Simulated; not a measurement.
Structure of EuN:

```cif
data_structure
_symmetry_space_group_name_H-M 'F-43m'
_symmetry_Int_Tables_number 216
_cell_length_a 5.4423
_cell_length_b 5.4423
_cell_length_c 5.4423
_cell_angle_alpha 90.000
_cell_angle_beta 90.000
_cell_angle_gamma 90.000
_cell_volume 161.19
loop_
_atom_site_label
_atom_site_type_symbol
_atom_site_symmetry_multiplicity
_atom_site_Wyckoff_symbol
_atom_site_fract_x
_atom_site_fract_y
_atom_site_fract_z
_atom_site_occupancy
Eu1 Eu 4 a 0.00000 0.00000 0.00000 1
N1 N 4 d 0.25000 0.25000 0.75000 1
```

It is based on the input geometry of an electronic-structure calculation (not necessarily at equilibrium); the starting structure was generated, so it need not be a known form of this composition.

**Predict the first 4 clear peaks of the X-ray G(r) with σ = 0.12 Å, and name the atom pairs.**

1. 2.35 Å: Eu–N at 2.36 Å
2. 3.85 Å: Eu–Eu at 3.85 Å
3. 4.51 Å: Eu–N at 4.51 Å
4. 5.44 Å: Eu–Eu at 5.44 Å

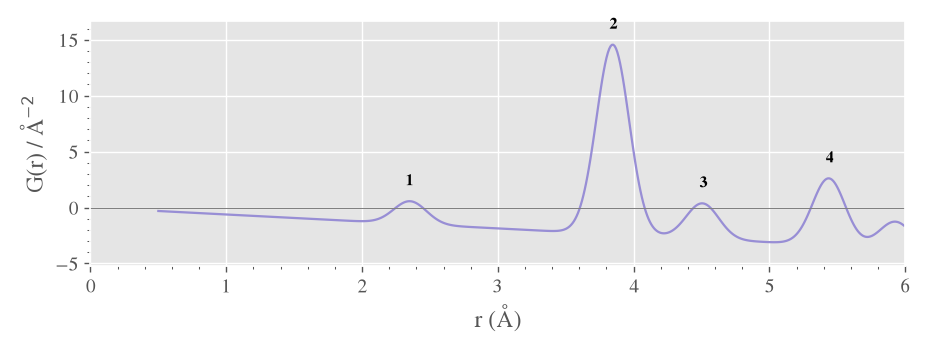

The curve is a calculated X-ray PDF: distances of the static structure, each pair weighted by the product of the atomic numbers (X-ray weights at Q = 0), broadened by Gaussians with σ = 0.12 Å, damped by exp(−(Q_damp r)²/2) with Q_damp = 0.020 Å⁻¹.

Run time: the PBEsol single point behind this (2 atoms in its input) took 6.7 s (wall time) on 4 threads (processor not recorded). The program was a development build.
